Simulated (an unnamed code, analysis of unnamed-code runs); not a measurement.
**Optical absorption band of the F centre in CaO (PBE)**

Aim: the optical absorption band of the F centre in CaO, to be set beside the measurement. Set-up: PBE, 64-site cell, PBE lattice, 420 eV, k: the zone centre alone. The model is a cell of 64 host atoms with 1 O taken out. The excitation energy is a difference of total energies with one electron moved up within one spin channel. A local or semilocal functional is the cheapest first rung.

**The experiment.** Vertical absorption energy: 3.1 eV, by optical absorption (quoted in “Electronic Structure of the F Center in the Alkaline Earth Oxides”, 1976, T. M. Wilson and R. F. Wood, quoting earlier work (1968)). The runs below try to reproduce this.

Method: plane-wave PAW DFT, PBE; relaxation of all atoms of a defect supercell, in the unnamed code.

## 1. The structure

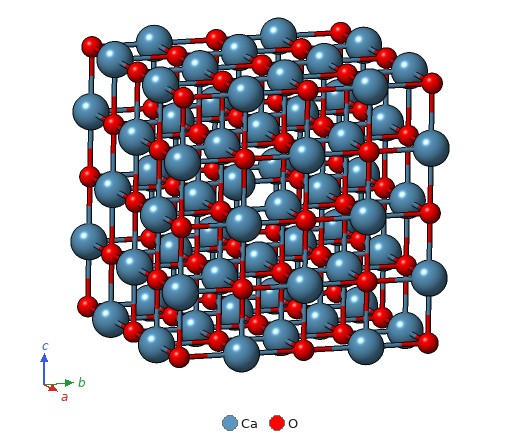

The cell as given, slightly off an axis (calcium blue, oxygen red). Some periodic images of atoms are drawn too.

The cell holds 63 atoms: 32 Ca and 31 O. Cell: a = 9.662 Å, b = 9.662 Å, c = 9.662 Å, α = 90.0°, β = 90.0°, γ = 90.0°. It derives from CaO (space group Fm-3m). Nearest the centre at fractional (0.250, 0.500, 0.500): Ca12 at 2.42 Å, Ca27 at 2.42 Å, Ca28 at 2.42 Å, Ca19 at 2.42 Å, Ca25 at 2.42 Å, Ca56 at 2.42 Å, O14 at 3.42 Å, O8 at 3.42 Å.

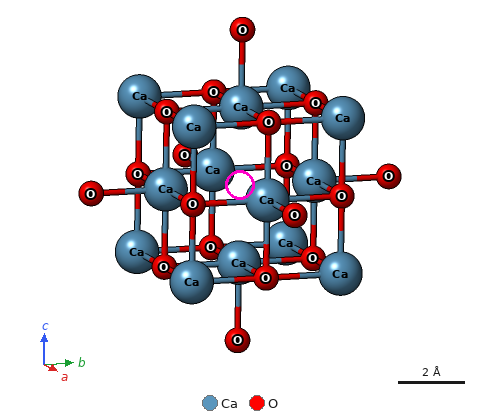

The atoms within 5 Å of the centre. A ring marks the centre wherever it is empty.

The host's primitive cell comes from a first run (plane-wave PAW DFT, PBE; relaxation of the host's cell and atoms): vectors of 3.416, 3.416 and 3.416 Å. That is 14.09 Å³ an atom. The supercell is built on it.

## 2. Relaxation, charge 0

Every later number rests on the structure around the defect, so the atoms are relaxed at the host's lattice first.

relax/input.yaml reads:

```yaml
relax:
  f_tol: 0.02
  max_steps: 80
  escape_saddle: false
crystal:
  lattice:
    - [9.66155723, 0.0, 0.0]
    - [0.0, 9.66155723, 0.0]
    - [0.0, 0.0, 9.66155723]
  atoms:
    - { symbol: Ca, position: [0.0, 0.0, 0.0] }
    - { symbol: Ca, position: [0.0, 0.25, 0.25] }
    - { symbol: Ca, position: [0.25, 0.0, 0.25] }
    - { symbol: Ca, position: [0.25, 0.25, 0.0] }
    - { symbol: O, position: [0.0, 0.0, 0.25] }
    - { symbol: O, position: [0.0, 0.25, 0.0] }
    - { symbol: O, position: [0.25, 0.0, 0.0] }
    - { symbol: O, position: [0.25, 0.25, 0.25] }
    - { symbol: Ca, position: [0.0, 0.0, 0.5] }
    - { symbol: Ca, position: [0.0, 0.25, 0.75] }
    - { symbol: Ca, position: [0.25, 0.0, 0.75] }
    - { symbol: Ca, position: [0.25, 0.25, 0.5] }
    - { symbol: O, position: [0.0, 0.0, 0.75] }
    - { symbol: O, position: [0.0, 0.25, 0.5] }
    - { symbol: O, position: [0.25, 0.0, 0.5] }
    - { symbol: O, position: [0.25, 0.25, 0.75] }
    - { symbol: Ca, position: [0.0, 0.5, 0.0] }
    - { symbol: Ca, position: [0.0, 0.75, 0.25] }
    - { symbol: Ca, position: [0.25, 0.5, 0.25] }
    - { symbol: Ca, position: [0.25, 0.75, 0.0] }
    - { symbol: O, position: [0.0, 0.5, 0.25] }
    - { symbol: O, position: [0.0, 0.75, 0.0] }
    - { symbol: O, position: [0.25, 0.5, 0.0] }
    - { symbol: O, position: [0.25, 0.75, 0.25] }
    - { symbol: Ca, position: [0.0, 0.5, 0.5] }
    - { symbol: Ca, position: [0.0, 0.75, 0.75] }
    - { symbol: Ca, position: [0.25, 0.5, 0.75] }
    - { symbol: Ca, position: [0.25, 0.75, 0.5] }
    - { symbol: O, position: [0.0, 0.5, 0.75] }
    - { symbol: O, position: [0.0, 0.75, 0.5] }
    - { symbol: O, position: [0.25, 0.75, 0.75] }
    - { symbol: Ca, position: [0.5, 0.0, 0.0] }
    - { symbol: Ca, position: [0.5, 0.25, 0.25] }
    - { symbol: Ca, position: [0.75, 0.0, 0.25] }
    - { symbol: Ca, position: [0.75, 0.25, 0.0] }
    - { symbol: O, position: [0.5, 0.0, 0.25] }
    - { symbol: O, position: [0.5, 0.25, 0.0] }
    - { symbol: O, position: [0.75, 0.0, 0.0] }
    - { symbol: O, position: [0.75, 0.25, 0.25] }
    - { symbol: Ca, position: [0.5, 0.0, 0.5] }
    - { symbol: Ca, position: [0.5, 0.25, 0.75] }
    - { symbol: Ca, position: [0.75, 0.0, 0.75] }
    - { symbol: Ca, position: [0.75, 0.25, 0.5] }
    - { symbol: O, position: [0.5, 0.0, 0.75] }
    - { symbol: O, position: [0.5, 0.25, 0.5] }
    - { symbol: O, position: [0.75, 0.0, 0.5] }
    - { symbol: O, position: [0.75, 0.25, 0.75] }
    - { symbol: Ca, position: [0.5, 0.5, 0.0] }
    - { symbol: Ca, position: [0.5, 0.75, 0.25] }
    - { symbol: Ca, position: [0.75, 0.5, 0.25] }
    - { symbol: Ca, position: [0.75, 0.75, 0.0] }
    - { symbol: O, position: [0.5, 0.5, 0.25] }
    - { symbol: O, position: [0.5, 0.75, 0.0] }
    - { symbol: O, position: [0.75, 0.5, 0.0] }
    - { symbol: O, position: [0.75, 0.75, 0.25] }
    - { symbol: Ca, position: [0.5, 0.5, 0.5] }
    - { symbol: Ca, position: [0.5, 0.75, 0.75] }
    - { symbol: Ca, position: [0.75, 0.5, 0.75] }
    - { symbol: Ca, position: [0.75, 0.75, 0.5] }
    - { symbol: O, position: [0.5, 0.5, 0.75] }
    - { symbol: O, position: [0.5, 0.75, 0.5] }
    - { symbol: O, position: [0.75, 0.5, 0.5] }
    - { symbol: O, position: [0.75, 0.75, 0.75] }
basis:
  ecutwfc: 420
  xc_grid: 2
hamiltonian:
  xc: pbe
kpoints:
  mp_grid: { grid: [1, 1, 1] }
magnetization:
  spin_polarized: true
  initial_magnetization: 0
  spin_locking: { lock_magnetization: hard }
scf:
  occupations: { method: fermi_dirac, width: 0.01 }
  max_iter: 120
output:
  forces: true
checkpoint:
  write: "../relax.run"
  compress: false
  write_wavefunctions: true
  write_every: 100000
```

Launch:

```
dft run input.yaml --threads 2 --pin off --max-ram 3768MiB --backend cpu --events-out ev --progress --plain --runs-dir out
```

Numbers of over 12 decimals in the logs are rounded to 6 here.

Log:

```text
[... repeated set-up lines and file paths are left out, and long positions are rounded to six places ...]
Engine: dft, x86_64-unknown-linux-gnu
Pseudopotentials: kind: paw
Pseudopotential: Ca, paw, valence charge 10, recommended cutoff 420 eV (normal), Ca.paw
Pseudopotential: O, paw, valence charge 6, recommended cutoff 420 eV (normal), O.paw
Functional definition: PBE
  parameter kappa = 0.804
  parameter beta = 0.066725
  exchange = pbe_x(kappa = kappa, mu = beta*pi^2/3)
  correlation = pbe_c(beta = beta)
Crystal: 63 atoms, lattice volume = 901.865 Å³
Basis set: ecut = 420 eV, 17557 PW (Γ), exchange–correlation on 144×144×144 points (8 copies of the dense FFT grid, shifted against one another)
Bands: 316, of which v1, the nominal top of the filled ones, is band 253 counted from 1 (252 counted from 0)
Symmetry: 48 space group operations
Space group: Pm-3m (ITA 221), of the structure as read, at distance tolerance 9.7e-5 Å
k-points: 1
Non-local potential: Ca, projectors of the file, l = 0: 3, l = 1: 2, l = 2: 2
Non-local potential: O, projectors of the file, l = 0: 2, l = 1: 2, l = 2: 1
PAW form: soft (Blöchl's): semilocal exchange-correlation on the pseudo side does not see the compensation charge
PAW one-centre angular grid: Ca, 110 points (default); XC on 64 Gauss nodes
PAW one-centre angular grid: O, 110 points (default); XC on 64 Gauss nodes
Initial density: superposition of atomic densities (chi_scale 0.1, normalization cell, long waves kept (reshape's long-wave potential 0.39 eV rms))
Initial wavefunctions: pseudopotential atomic-orbital guess
Functional: x = pbe(κ = 0.804, μ = 0.219515), c = pbe(β = 0.066725)
SCF iter   1: F=—  HF=-75854.346271 eV  |F-HF|=—  |Δ(HF+E_count)|=         —  Δρ=5.06e-2 (↑5.06e-2 ↓5.06e-2)  dr2=9.34e1  dr2_m=0.00e0  M=0.000 μB ∫|m|=0.000 μB  β_m=0.30  ethr=3.10e-3  ⟨swp⟩=7.0  Hψ=1313  notcnv=0  defer=35
preconditioner: auto → Resta (q_TF=auto, 2.478 Å⁻¹)  ε∞=3.5  [insulator: Δε(μ)=1.615 eV  Ē_g=16.561 eV  σ=0.010 eV  W_gap=1.00  n_scr=250 (ndim 8)  ℏωp=26.0 eV  f_vac=0.000  D(μ)=0.00/eV (n_scr^D=0)  ε∞_Penn≈3.5]
spin=Collinear: Resta preconditioning applied to the charge; magnetization (m = ρ↑ − ρ↓) channel mixes plain (no charge-response kernel on spin).
SCF iter   2: F=—  HF=-75835.750087 eV  |F-HF|=—  |Δ(HF+E_count)|=    1.86e1  Δρ=1.82e-2 (↑1.82e-2 ↓1.82e-2)  dr2=1.46e1  dr2_m=0.00e0  M=0.000 μB ∫|m|=0.000 μB  β_m=0.36  ethr=3.10e-3  ⟨swp⟩=4.0  Hψ=628  notcnv=0  defer=56
SCF iter   3: F=—  HF=-75833.265459 eV  |F-HF|=—  |Δ(HF+E_count)|=    2.48e0  Δρ=1.05e-2 (↑1.05e-2 ↓1.05e-2)  dr2=4.94e0  dr2_m=0.00e0  M=0.000 μB ∫|m|=0.000 μB  β_m=0.59  ethr=2.88e-3  ⟨swp⟩=4.0  Hψ=596  notcnv=0  defer=54
SCF iter   4: F=—  HF=-75833.138227 eV  |F-HF|=—  |Δ(HF+E_count)|=   1.27e-1  Δρ=2.95e-3 (↑2.95e-3 ↓2.95e-3)  dr2=2.67e-1  dr2_m=0.00e0  M=0.000 μB ∫|m|=0.000 μB  β_m=0.76  ethr=9.77e-4  ⟨swp⟩=2.0  Hψ=626  notcnv=0  defer=54
SCF iter   5: F=—  HF=-75833.276384 eV  |F-HF|=—  |Δ(HF+E_count)|=   1.38e-1  Δρ=1.95e-3 (↑1.95e-3 ↓1.95e-3)  dr2=1.18e-1  dr2_m=0.00e0  M=0.000 μB ∫|m|=0.000 μB  β_m=0.62  ethr=5.29e-5  ⟨swp⟩=2.0  Hψ=495  notcnv=0  defer=54
SCF iter   6: F=—  HF=-75833.260109 eV  |F-HF|=—  |Δ(HF+E_count)|=   1.63e-2  Δρ=3.32e-4 (↑3.32e-4 ↓3.32e-4)  dr2=3.27e-3  dr2_m=0.00e0  M=0.000 μB ∫|m|=0.000 μB  β_m=0.78  ethr=2.34e-5  ⟨swp⟩=2.0  Hψ=396  notcnv=0  defer=54
SCF iter   7: F=—  HF=-75833.266298 eV  |F-HF|=—  |Δ(HF+E_count)|=   6.19e-3  Δρ=9.35e-5 (↑9.35e-5 ↓9.35e-5)  dr2=2.14e-4  dr2_m=0.00e0  M=0.000 μB ∫|m|=0.000 μB  β_m=0.89  ethr=6.46e-7  ⟨swp⟩=2.0  Hψ=396  notcnv=0  defer=54
SCF iter   8: F=—  HF=-75833.266667 eV  |F-HF|=—  |Δ(HF+E_count)|=   3.69e-4  Δρ=6.95e-5 (↑6.95e-5 ↓6.95e-5)  dr2=1.41e-4  dr2_m=0.00e0  M=0.000 μB ∫|m|=0.000 μB  β_m=0.69  ethr=4.22e-8  ⟨swp⟩=2.0  Hψ=480  notcnv=0  defer=54
SCF iter   9: F=-75833.266642 eV  HF=-75833.266640 eV  |F-HF|=2.02e-6  |Δ(HF+E_count)|=   2.72e-5  Δρ=1.10e-5 (↑1.10e-5 ↓1.10e-5)  dr2=3.08e-6  dr2_m=0.00e0  M=0.000 μB ∫|m|=0.000 μB  ethr=1.98e-9  ⟨swp⟩=2.0  Hψ=924  notcnv=0
SCF 1 converged in 9 iterations: F = -75833.266642 eV  dr2 = 3.08e-6
  greatest PAW one-centre occupation: 0.995 electrons in one spin orbital (limit 2), on the Ca atom at site 24 (counted from 0), in its partial waves of l = 0
relax step   1: F+E_penalty+E_count = -75833.26664180 eV  Δ(F+E_penalty+E_count) = +0.000e0 eV  max|allowed force component| = 6.236e-1 eV/Å  Δτ_max = 0.0000 Å  (9 SCF iters, dr2 threshold 1.00e-5 eV, accepted)
[... the SCF cycles and remarks between the steps are left out from here to the last step ...]
relax step   2: F+E_penalty+E_count = -75833.11601306 eV  Δ(F+E_penalty+E_count) = +1.506e-1 eV  max|allowed force component| = 1.036e0 eV/Å  Δτ_max = 0.1340 Å  (7 SCF iters, dr2 threshold 2.43e-5 eV, rejected (line search))
relax step   3: F+E_penalty+E_count = -75833.37458633 eV  Δ(F+E_penalty+E_count) = -1.079e-1 eV  max|allowed force component| = 1.030e-1 eV/Å  Δτ_max = 0.0654 Å  (8 SCF iters, accepted)
relax step   4: F+E_penalty+E_count = -75833.38090893 eV  Δ(F+E_penalty+E_count) = -6.323e-3 eV  max|allowed force component| = 1.221e-2 eV/Å  Δτ_max = 0.0069 Å  (6 SCF iters, dr2 threshold 6.63e-7 eV, accepted)
iter 1 solved again at ethr=1.10e-10 eV; its pass at ethr=3.10e-3 eV (dr2=5.55e-7 eV) is discarded
SCF iter   1: F=—  HF=-75833.380909 eV  |F-HF|=—  |Δ(HF+E_count)|=         —  Δρ=4.33e-6 (↑4.33e-6 ↓4.33e-6)  dr2=5.56e-7  dr2_m=0.00e0  M=0.000 μB ∫|m|=0.000 μB  β_m=0.30  ethr=1.10e-10  ⟨swp⟩=1.0  Hψ=876  notcnv=0  defer=54
SCF iter   2: F=-75833.380909 eV  HF=-75833.380909 eV  |F-HF|=5.18e-9  |Δ(HF+E_count)|=   9.72e-8  Δρ=1.28e-6 (↑1.28e-6 ↓1.28e-6)  dr2=4.35e-8  dr2_m=0.00e0  M=0.000 μB ∫|m|=0.000 μB  ethr=1.98e-11  ⟨swp⟩=2.0  Hψ=829  notcnv=0
SCF 5 converged in 2 iterations: F = -75833.380909 eV  dr2 = 4.35e-8
relax step   5: F+E_penalty+E_count = -75833.38090928 eV  Δ(F+E_penalty+E_count) = -3.456e-7 eV  max|allowed force component| = 1.221e-2 eV/Å  Δτ_max = 0.0000 Å  (2 SCF iters, accepted)
NSCF: frozen V_eff on 1 k-points
the band table was solved once a step of the walk had ended and its energy, with any forces and stress, was formed, with the checks that follow a solve (1308 applications of the Hamiltonian). They found nothing against the state; [...]
SCF converged after 2 iterations
Magnetization: 0.0000 μB (253.0000 up, 253.0000 down)
Absolute magnetization: 0.0000 μB (∫|ρ↑−ρ↓|)
Spin contamination: 0.0000 ħ² per cell (⟨S²⟩ above its minimum at these occupations)
Per-site moments (μB) at R_I (Å): [(0.0, 0.993893), (0.0, 0.994274), (0.0, 0.989935), [... 60 left out ...]
Free energy (F): -75833.380909 eV
Harris-Foulkes:  -75833.380909 eV  (|F-HF|=5.18e-9)
Internal energy: -75833.380909 eV  (E = F + TS)
E sigma→0 (E₀):  -75833.380909 eV
Fermi energy:    10.590424 (↑ 10.590424, ↓ 10.590424) eV
--- Per-component energies (eV) ---
  E_band       = -3369.517603
  E_kinetic    = 14413.369298
  E_local      = -29059.732200  (includes V_loc(G=0)·N_el)
  E_nonlocal   = 3519.273547
  E_hartree    = 9704.867225
  E_xc         = -6746.569281
  E_vxc        = -8486.308888  (∫ρ·V_xc dr)
  E_paw        = -32363.734623  (= ΣΔE_a)
  E_vpaw       = -3165.926012  (= ΣTr[D̂ρ^β])
  E_aug_tail   = 0.074219  (compensation charges beyond the density's cutoff)
  E_ewald      = -35300.929094
  E_smearing   = -0.000000  (= −TS)
  E_closure    = 0.000000  (closes the sum)
  Σ components = -75833.380909   (vs F -75833.380909, Δ=0.00e0)
--- Forces (eV/Å), atoms counted from 1 ---
  atom   1  Ca     0.00067985     0.00000000     0.00000000
  atom   2  Ca    -0.00664601    -0.00664601    -0.00664601
  [... 5 atoms left out ...]
  atom   8  O     -0.00000000     0.01221271     0.01221271
  [... 3 atoms left out ...]
  atom  12  Ca    -0.00000000    -0.00150983     0.00000000
  [... 1 atom left out ...]
  atom  14  O      0.01221271     0.01221271     0.00000000
  [... 4 atoms left out ...]
  atom  19  Ca    -0.00000000     0.00000000    -0.00150983
  [... 4 atoms left out ...]
  atom  24  O      0.00000000    -0.01221271     0.01221271
  atom  25  Ca    -0.00150983    -0.00000000     0.00000000
  [... 1 atom left out ...]
  atom  27  Ca    -0.00000000    -0.00000000     0.00150983
  atom  28  Ca    -0.00000000     0.00150983     0.00000000
  [... 2 atoms left out ...]
  atom  31  O      0.00000000    -0.01221271    -0.01221271
  [... 24 atoms left out ...]
  atom  56  Ca     0.00150983     0.00000000    -0.00000000
  [... 7 atoms left out ...]
  max |Σ_I F_I| component: 2.08e-17 eV/Å
--- Band table (eV) ---
  k-point 0 ↑: bands = ["-30.2847", "-30.2305", "-30.2305", "-30.2200", [... 308 left out ...] "15.1104", "15.1104", "15.1652", "15.1652"]
  k-point 0 ↓: bands = ["-30.2847", "-30.2305", "-30.2305", "-30.2200", [... 308 left out ...] "15.1104", "15.1104", "15.1652", "15.1652"]
--- Relaxed structure (5 steps of the walk, 4 accepted, 0 SCFs on fresh bases) ---
  F+E_penalty+E_count = -75833.38090928 eV   max|allowed force component| = 1.221e-2 eV/Å
  atoms:
    - { symbol: Ca, position: [-0.000616, 0, 0] }
    - { symbol: Ca, position: [0.000529, 0.250529, 0.250529] }
    [... 5 atoms left out ...]
    - { symbol: O, position: [0.25, 0.249098, 0.249098] }
    [... 3 atoms left out ...]
    - { symbol: Ca, position: [0.25, 0.243535, 0.5] }
    [... 1 atom left out ...]
    - { symbol: O, position: [-0.000902, 0.249098, 0.5] }
    [... 4 atoms left out ...]
    - { symbol: Ca, position: [0.25, 0.5, 0.243535] }
    [... 4 atoms left out ...]
    - { symbol: O, position: [0.25, 0.750902, 0.249098] }
    - { symbol: Ca, position: [-0.006465, 0.5, 0.5] }
    [... 1 atom left out ...]
    - { symbol: Ca, position: [0.25, 0.5, 0.756465] }
    - { symbol: Ca, position: [0.25, 0.756465, 0.5] }
    [... 2 atoms left out ...]
    - { symbol: O, position: [0.25, 0.750902, 0.750902] }
    [... 24 atoms left out ...]
    - { symbol: Ca, position: [0.506465, 0.5, 0.5] }
    [... 7 atoms left out ...]
```

Wall time 37 s (2 threads of AMD EPYC 7R13 (Zen 3), shared host); peak memory 1.9 GiB.

Step by step:

```
step  energy less that of the first step (eV)  largest force component (eV/Å)
   1                                   0.0000                          0.6236
   2                                   0.1506                          1.0359
   3                                  -0.1079                          0.1030
   4                                  -0.1143                          0.0122
   5                                  -0.1143                          0.0122
```

Relaxation step 2 was tried and not accepted.

Forces are held to the 48 operations that the run works with; a distortion that breaks them can't arise in this run.

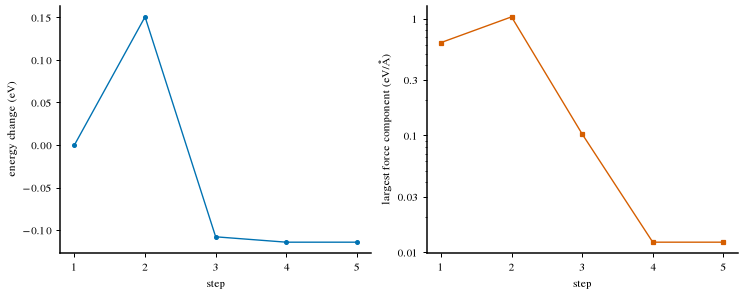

Energy and largest force along the relaxation.

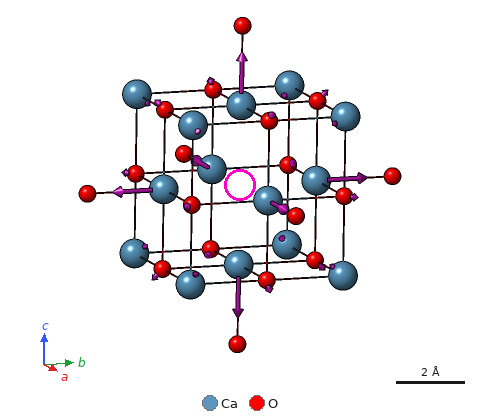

Displacements in the relaxation near the centre, exaggerated; the longest in the cell stands for 0.06 Å. A ring marks the centre wherever it is empty.

The atoms that moved most (Å):

```
atom      dx      dy      dz  length
Ca12   0.000  -0.062   0.000   0.062
Ca19   0.000   0.000  -0.062   0.062
Ca25  -0.062   0.000   0.000   0.062
Ca27   0.000   0.000   0.062   0.062
Ca28   0.000   0.062   0.000   0.062
Ca56   0.062   0.000   0.000   0.062
Ca17  -0.016   0.000   0.000   0.016
 Ca9  -0.016   0.000   0.000   0.016
```

The atoms nearest to the centre after the run:

```
atom  distance (Å)
Ca28         2.478
Ca25         2.478
Ca27         2.478
Ca56         2.478
Ca19         2.478
Ca12         2.478
 O60         3.428
 O31         3.428
 O61         3.428
 O30         3.428
 O24         3.428
 O52         3.428
 O45         3.428
 O29         3.428
 O16         3.428
  O8         3.428
```

Numbers from this step:

* free energy: -75833.3809 eV
* spin contamination: 0

(Part 1 of 2 ends here.)

[Logs are printed without paths, hosts, clocks, repeated set-up lines and the standing remarks that a program may print on its own settings, such as how far it seeks lower states.]

[Hosts, paths, dates, database ids (printed as entryN), source tags and the programs' standing remarks are cut or masked in the printed files.]

[For some hosts the program warned that the k-mesh of the response run may be too coarse for force constants and the static dielectric constant; such warnings are not shown here.]
